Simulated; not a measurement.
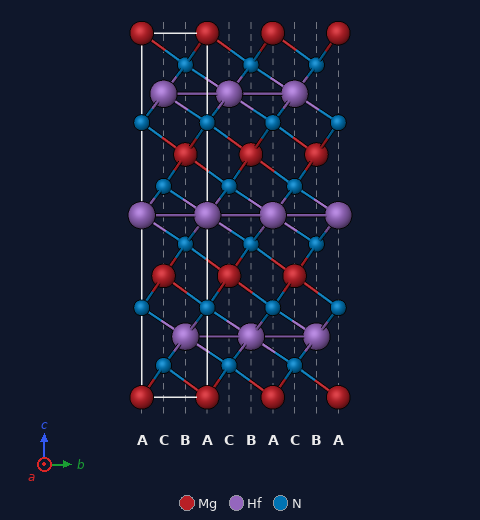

Projection along an edge of the hexagonal mesh, stacking direction c upwards. The dashed lines mark the three columns A (0, 0), B (1/3, 2/3) and C (2/3, 1/3). The sequence starts with the first layer at or above the cell's origin.

HfMgN₂ (space group R-3m, No. 166). Coordinates: the geometry relaxed with DFT LDA, scalar-relativistic, plane waves, PAW; the starting structure was generated, so it need not be a known form of this composition.

Q: Give the sequence of layers in one repeat, with element and column.

A: Mg(A) – N(C) – Hf(B) – N(A) – Mg(C) – N(B) – Hf(A) – N(C) – Mg(B) – N(A) – Hf(C) – N(B) (twelve layers in 15.14 Å).

Q: How are the N layers alone stacked?

A: N layers alone: CABCAB, the cubic close-packed type.

Q: Which positions between or in the N layers do the other atoms fill?

A: Hf: three octahedral sites; Mg: three octahedral sites, counted in one hexagonal cell.

Heights of the layers:

| layer | atoms (column) | height (Å) | to next (Å) |
| --- | --- | --- | --- |
| 1 | Mg(A) | 0.00 | 1.32 |
| 2 | N(C) | 1.32 | 1.20 |
| 3 | Hf(B) | 2.52 | 1.20 |
| 4 | N(A) | 3.72 | 1.32 |
| 5 | Mg(C) | 5.05 | 1.32 |
| 6 | N(B) | 6.37 | 1.20 |
| 7 | Hf(A) | 7.57 | 1.20 |
| 8 | N(C) | 8.77 | 1.32 |
| 9 | Mg(B) | 10.09 | 1.32 |
| 10 | N(A) | 11.42 | 1.20 |
| 11 | Hf(C) | 12.62 | 1.20 |
| 12 | N(B) | 13.82 | 1.32 |

A run of the LDA cell relaxation behind this (4 atoms in its input) took 36 s (wall time) on one thread (processor not recorded). The program was a development build.
